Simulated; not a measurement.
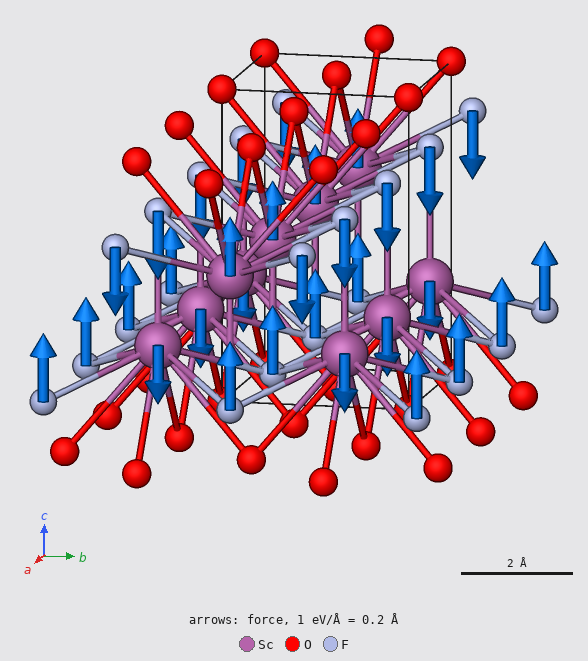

Starting geometry of solid ScOF (built on the LiBeP-129 type type) with the computed forces as blue arrows. Style: ball-and-stick. Shown: the cell of the calculation, repeated 3 × 1 × 1 with one cell outlined, slightly off an axis.

Level of theory: DFT, PBEsol, plane waves, PAW. Settings: plane-wave cutoff 420 eV; k-point mesh 6 × 6 × 4; occupations fermi dirac; smearing width 0.03 eV; no spin polarisation; cell and atoms relaxed; force threshold 0.01 eV/Å; at most 120 steps.

> Is this structure relaxed? If not, where do the atoms go?

It isn't relaxed: the largest force vector, on F atoms, is 6.37 eV/Å. The atoms end up moving mostly along the starting forces (cosine between the two patterns 1.00). Over 17 accepted moves (21 points after the start) the energy falls by 2990 meV per atom. Largest force component: 6.4 eV/Å at the start, 0.00066 eV/Å at the end. Pressure: −3.54 GPa at the start and −0.01 GPa at the end. At 4 points the geometry stayed and the basis and grid were re-selected for the new cell (energy shift of 7.6 meV per atom at most each time). The largest moves relative to the cell, 1.01 Å, are those of F atoms. By element the largest moves are F 1.01 Å, Sc 0.84 Å. O stays in place. The drawn cell changes as follows: a = b 3.465 → 3.736 Å (+7.8 %), c 5.757 → 4.945 Å (−14.1 %); the volume changes by −0.2 %. Among the contacts that change: Sc–Sc 4.741 → 3.198 Å, Sc–Sc 2.981 → 4.105 Å, O–Sc 2.668 → 2.074 Å, F–Sc 2.475 → 1.959 Å. Among the angles between lasting bonds that change: Sc–O–Sc 81.0° → 128.5°, O–Sc–O 81.0° → 128.5°, Sc–O–Sc 125.3° → 100.9°. The space group stays P4/nmm (No. 129). The run took 37 s on 2 threads of Arm Neoverse V2, on a shared host, peak memory 0.37 GiB.
